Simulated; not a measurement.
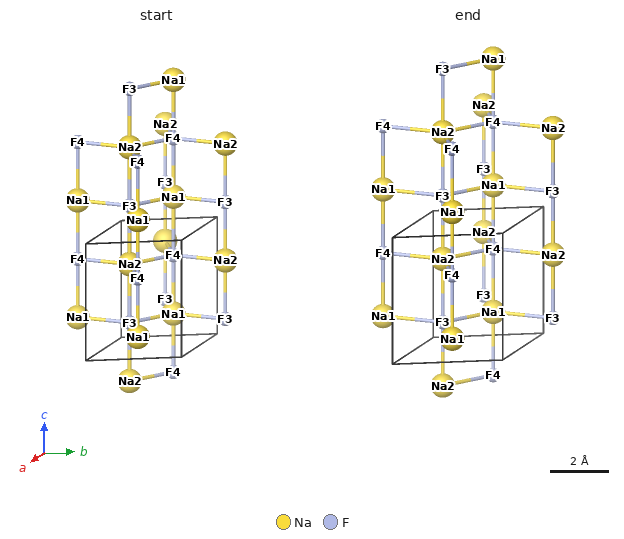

The structure of solid NaF (built on the h-MgO (five-fold) type) before (left) and after (right) a relaxation, at one scale.

Style: ball-and-stick. Shown: the cell of the calculation, repeated 1 × 1 × 2 with one cell outlined, slightly off an axis.

Level of theory: DFT, PBEsol, plane waves, PAW.

Input
```yaml
crystal:
  lattice:
    - [3.3839770314, 0.0, 0.0]
    - [-1.6919885157, 2.930610075, 0.0]
    - [0.0, 0.0, 4.2297465]
  atoms:
    - { symbol: Na, position: [0.3333333333, 0.6666666667, 0.25] }
    - { symbol: Na, position: [0.6666666667, 0.3333333333, 0.75] }
    - { symbol: F, position: [0.6666666667, 0.3333333333, 0.25] }
    - { symbol: F, position: [0.3333333333, 0.6666666667, 0.75] }
kpoints:
  mp_grid: { grid: [9, 9, 6] }
hamiltonian:
  xc: pbesol
scf:
  occupations: { method: fermi_dirac, width: 0.03 }
relax:
  f_tol: 0.01
  cell: {}
  max_steps: 120
```

Launched with:
```bash
dft run input.yaml --threads 2 --pin off --max-ram 2211MiB --backend cpu --events-out ev --progress --plain --runs-dir out
```

**Describe what moved and what it gained.**

After 10 accepted moves (13 points after the start) the energy has fallen by 335 meV per atom. All forces vanish by symmetry, so only the cell relaxes. Pressure: 32.15 GPa at the start and 0.01 GPa at the end. At 3 points the geometry stayed and the basis and grid were re-selected for the new cell (energy shift of 49.4 meV per atom at most each time). The atoms keep their places relative to the cell (all moves are under 0.005 Å). Cell: a = b 3.384 → 3.891 Å (+15.0 %), c 4.230 → 4.586 Å (+8.4 %). Volume +43.4 %. Some distances before and after: Na1–Na2 2.879 → 3.210 Å, Na1–F3 1.954 → 2.247 Å, Na1–F4 2.115 → 2.293 Å. The space group stays P6_3/mmc (No. 194).

The PBEsol relaxation behind this (4 atoms in its input) took 29 s of wall time on 2 threads of Intel Xeon at 2.5 GHz (Skylake/Cascade Lake), with a peak memory of 0.38 GiB. The host was shared, and the program was a development build.
